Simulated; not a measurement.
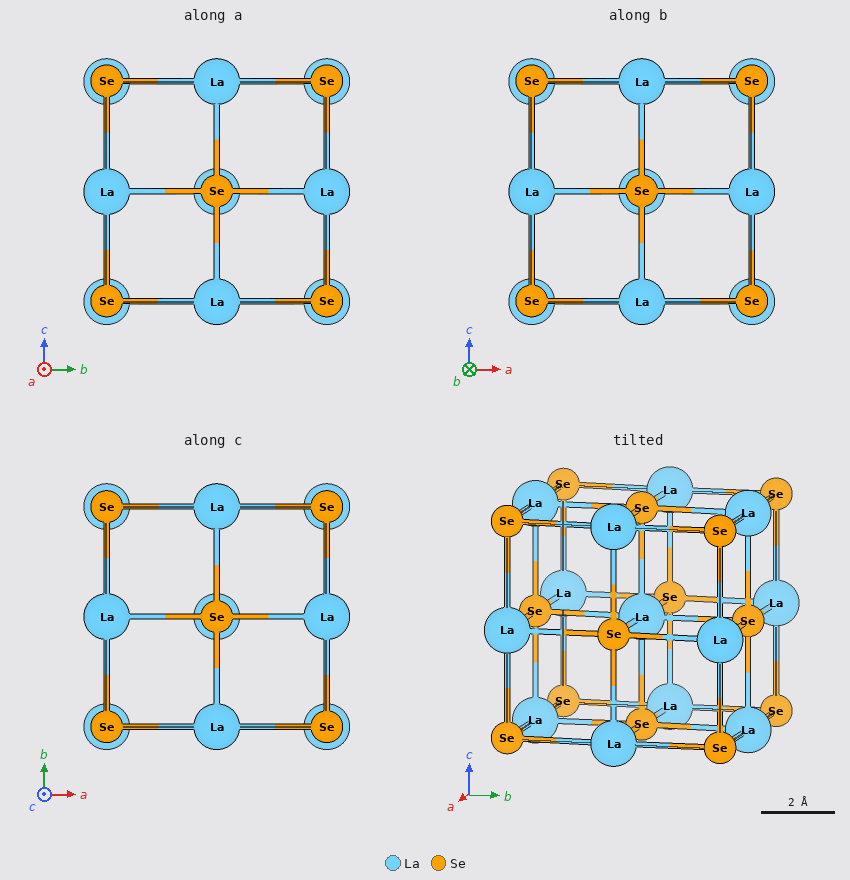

We look at a ball-and-stick model of the crystal along the a axis, along the b axis, along the c axis and slightly off an axis. Atoms at the boundary of the drawn cell (a repeat of the simulation cell) (the box) are drawn once for each face, edge or corner they touch.

Lattice parameters: a = 6.074 Å, b = 6.074 Å, c = 6.074 Å, α = 90.00°, β = 90.00°, γ = 90.00°. Put a along x and b in the xy plane.

Express the structure as a POSCAR file, with free fractional coordinates to two decimals.

Answer.
```
La Se
1.0
     6.074    0.000    0.000
     0.000    6.074    0.000
     0.000    0.000    6.074
La Se
4 4
Direct
  0.50 0.00 0.00
  0.00 0.50 0.00
  0.00 0.00 0.50
  0.50 0.50 0.50
  0.00 0.00 0.00
  0.50 0.50 0.00
  0.50 0.00 0.50
  0.00 0.50 0.50
```

The cell started as a structure type known for this compound. The cell was then strained or its atoms displaced on purpose. The program was used for an electronic-structure calculation on it.

The HSE06 single point behind this (2 atoms in its input) took 24 s on 4 threads of Intel Xeon Platinum 8488C (Sapphire Rapids), with a peak memory of 2.1 GiB. The host was shared with other jobs. The program was a development build.
